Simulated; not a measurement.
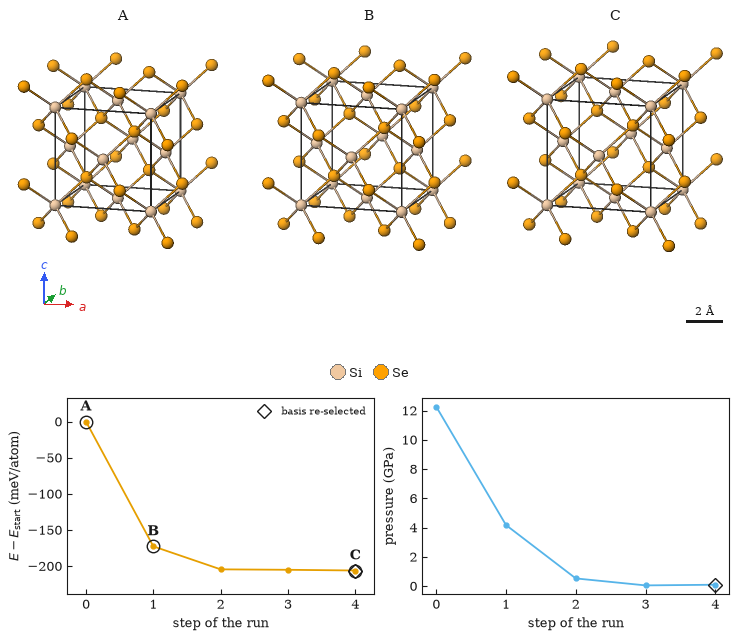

Frames of a relaxation of a crystal of SiSe (built on the zinc blende_216 type) (coarse preliminary run), marked on the history of the run. Style: ball-and-stick. Shown: the conventional cell (4 times the calculation's cell), slightly off an axis. Lengths and directions refer to the drawn axes.

Case: zinc blende type (F-43m, No. 216).

Level of theory: DFT PBE, scalar-relativistic, plane waves, PAW.

Input file:
```yaml
crystal:
  lattice:
    - [0.0, 2.8400277228, 2.8400277228]
    - [2.8400277228, 0.0, 2.8400277228]
    - [2.8400277228, 2.8400277228, 0.0]
  atoms:
    - { symbol: Si, position: [0.0, 0.0, 0.0] }
    - { symbol: Se, position: [0.75, 0.75, 0.75] }
basis:
  ecutwfc: 420
kpoints:
  mp_grid: { grid: [6, 6, 6] }
hamiltonian:
  xc: pbe
scf:
  occupations: { method: gaussian, width: 0.1 }
  lower_state_search: "off"
output:
  forces: true
  stress: true
  eigenvalues: true
relax:
  adjacent_minimum: "off"
  f_tol: 0.04
  max_steps: 70
  cell: { stress_tol: 0.4 }
```

Command:
```bash
dft run input.yaml --threads 1 --pin off --max-ram 2560MiB --backend cpu --events-out ev --progress --plain --runs-dir out
```

Question: Describe the path.

Answer: The energy falls by 206 meV per atom in 3 accepted moves (4 points after the start). All forces vanish by symmetry, so only the cell relaxes. Pressure: 12.26 GPa at the start and 0.09 GPa at the end. The SCF was repeated once at an unchanged geometry on a basis and grid sized afresh for the cell, which shifted the energy by 1.0 meV per atom at most. The atoms keep their places relative to the cell (all moves are under 0.005 Å). Cell: a = b = c 5.680 → 6.148 Å (+8.2 %). Volume +26.8 %. Near-neighbour distances that change, for instance: Si1–Se2 2.460 → 2.662 Å. The space group stays F-43m (No. 216). Energy changes below include the shifts from bases selected anew. From step 0 to 1: volume +15.3 %, energy −173 meV per atom. From step 1 to 4: volume +9.9 %, energy −33.4 meV per atom.

| step | E − E(0), meV/atom | pressure, GPa | volume, Å³/atom | note |
| --- | --- | --- | --- | --- |
| 0 | 0.00 | 12.26 | 22.907 |  |
| 1 | -172.69 | 4.17 | 26.423 |  |
| 2 | -204.50 | 0.52 | 28.687 |  |
| 3 | -205.11 | 0.05 | 29.044 |  |
| 4 | -206.10 | 0.09 | 29.044 | same geometry, new basis |

Time and hardware: the PBE cell relaxation behind this (2 atoms in its input) took 4.5 s on one thread of Intel Xeon 6975P-C (Granite Rapids), with a peak memory of 0.35 GiB. The host was shared, so the time is rough. The program was a development build.
